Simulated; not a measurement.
# Calculations on V

**1. Relaxation**

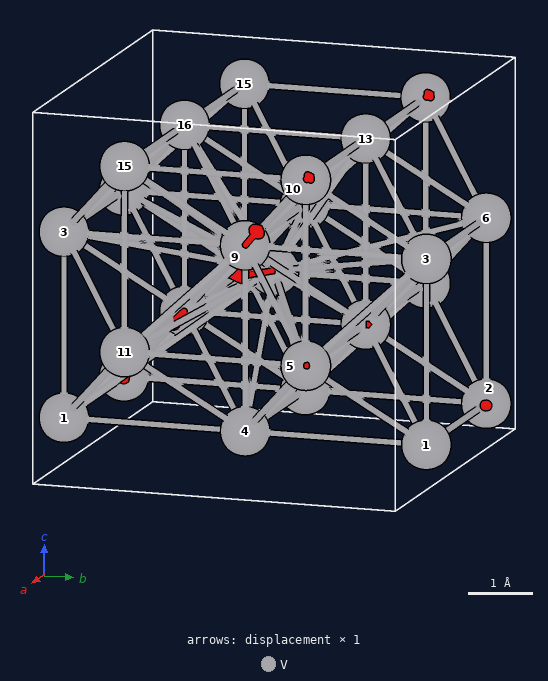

This is a relaxation of a defect cell of composition V. The starting structure is drawn; red arrows show the displacements, at their true length.

A ball-and-stick model of the cell of the calculation, reduced to other axes (origin shifted), seen slightly off an axis. Lengths and directions refer to the drawn axes.

It is an interstitial V in bcc V. The run prepares the start of a later molecular dynamics calculation, from a guessed geometry.

All numbers below come from DFT PBE, scalar-relativistic, plane waves, PAW. (plane-wave cutoff 420 eV; k-point mesh 2 × 2 × 2; occupations fermi dirac; smearing width 0.15 eV; no spin polarisation; atoms relaxed in a fixed cell; force threshold 0.08 eV/Å; at most 25 steps)

Question: What happened in the run?

Answer: A V atom moves most: 0.83 Å along [1 −1 0]. The lattice vectors keep their values. Near-neighbour distances that change, for instance: V–V 2.615 → 4.105 Å, V–V 3.491 → 4.353 Å, V–V 3.477 → 4.337 Å, V–V 3.435 → 2.609 Å. Near contacts open: V–V (2.62 → 4.10 Å). After 9 accepted moves (10 points after the start) the energy has fallen by 9.492 eV per cell of the calculation. Largest force component: 13 eV/Å at the start, 0.062 eV/Å at the end. 1 step only repeated the SCF at the same geometry. The run took 67 s on 2 threads of Arm Neoverse V2 (shared host), peak memory 0.72 GiB.

Limits of the set-up: the k-point mesh may be coarse for a cell with partly filled bands; the program's low-accuracy preset was used; the periodic images lie only 6.0 Å apart, so the values are limited by the cell's size.

**2. Dynamics**

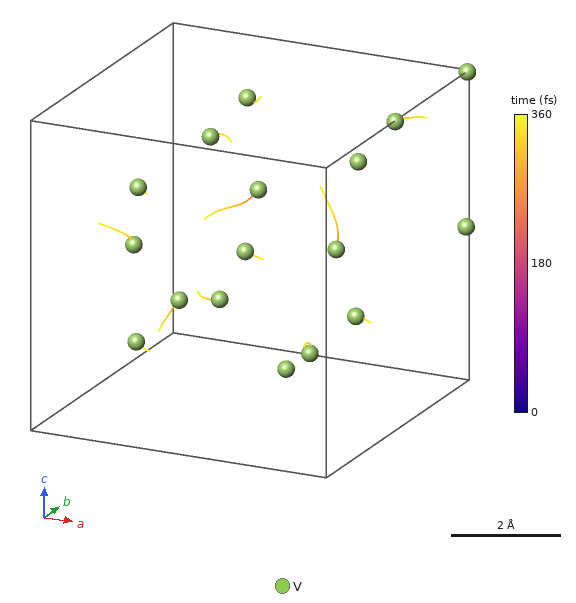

Molecular dynamics of V with an interstitial V (17 atoms in the cell), 360 fs long. Lines trace each atom's path, coloured by time; spheres stand at the starting positions. Seen slightly off an axis in the simulation cell.

These are results of DFT PBE, scalar-relativistic, plane waves, PAW, not measurements. Settings: plane-wave cutoff 420 eV; k-point mesh 2 × 2 × 2; Fermi-Dirac smearing 0.15 eV; low-accuracy preset; Nosé-Hoover thermostat (NVT); set temperature 1800 K; time step 3 fs; atoms at rest at the start; thermostat time 100.0 fs.

### What do the traces tell about the motion?

Root-mean-square distances from the starting positions over the second half, with the common drift of all atoms taken out: V 0.22 Å. Against the typical shortest distance between atoms in the first frame, about 2.4 Å these are large excursions, but over 360 fs one can't yet tell strong vibration from the start of diffusion. The atoms start at rest, so the thermostat has only the motion that the forces set off to work on.

Limits of the set-up: the k-point mesh may be coarse for a cell with partly filled bands; the program's low-accuracy preset was used; the periodic images lie only 6.0 Å apart, so the values are limited by the cell's size.

Cost: 8.3 min on 2 threads of Arm Neoverse V2 (shared host), peak memory 0.82 GiB.

**3. Dynamics**

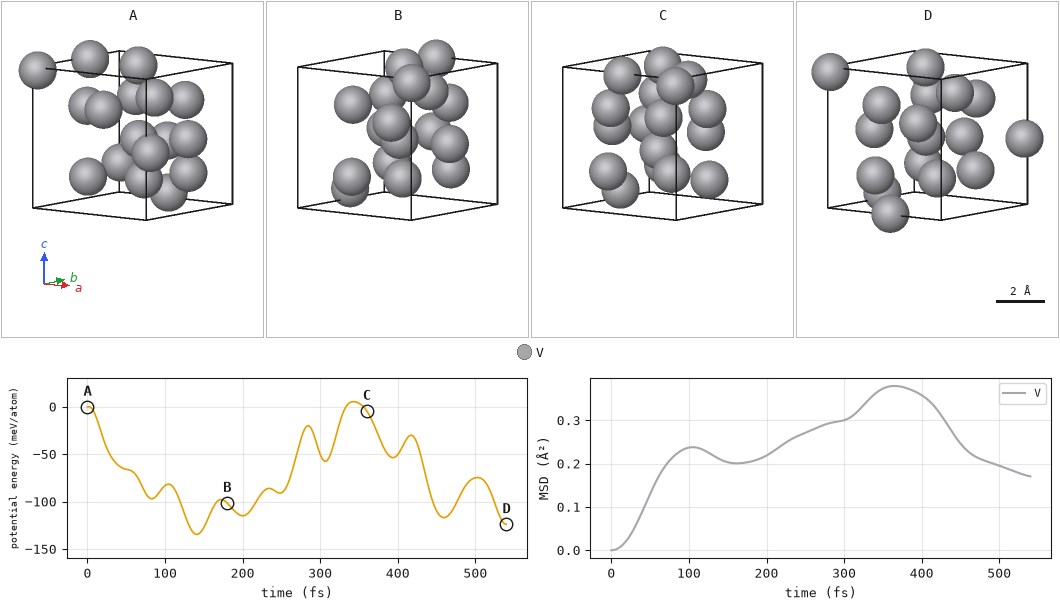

A Born-Oppenheimer molecular dynamics run of V with an interstitial V (17 atoms in the cell), 540 fs long. It starts from the last geometry of an earlier run, with fresh velocities. Frames (A at 0 fs, B at 180 fs, C at 360 fs, D at 540 fs) and the history of the run. The picture is a spheres-only view of the simulation cell, seen from a free direction. Atoms that leave the cell re-enter on the other side.

These are results of an electronic-structure code, DFT PBE, scalar-relativistic, plane waves, PAW, not measurements. Set-up: plane-wave cutoff 420 eV; k-point mesh 2 × 2 × 2; Fermi-Dirac smearing 0.15 eV; low-accuracy preset; Nosé-Hoover thermostat (NVT); set temperature 1260 K; time step 3 fs; thermostat time 50.0 fs.

What happens in this trajectory?

The mean temperature in the second half is 1281 K (standard deviation 250 K). The potential energy still changes at the end, so equilibrium isn't shown. The potential energy in the second half lies on average 56.1 meV per atom below the first frame. Root-mean-square distances from the starting positions over the second half, with the common drift of all atoms taken out: V 0.54 Å. Against the typical shortest distance between atoms in the first frame, about 2.3 Å these are large excursions, but over 540 fs one can't yet tell strong vibration from the start of diffusion.

Limits of the set-up: the k-point mesh may be coarse for a cell with partly filled bands; the program's low-accuracy preset was used; the periodic images lie only 6.0 Å apart, so the values are limited by the cell's size.

The run took 15 min on 2 threads of Arm Neoverse V2 (shared host), peak memory 0.81 GiB.
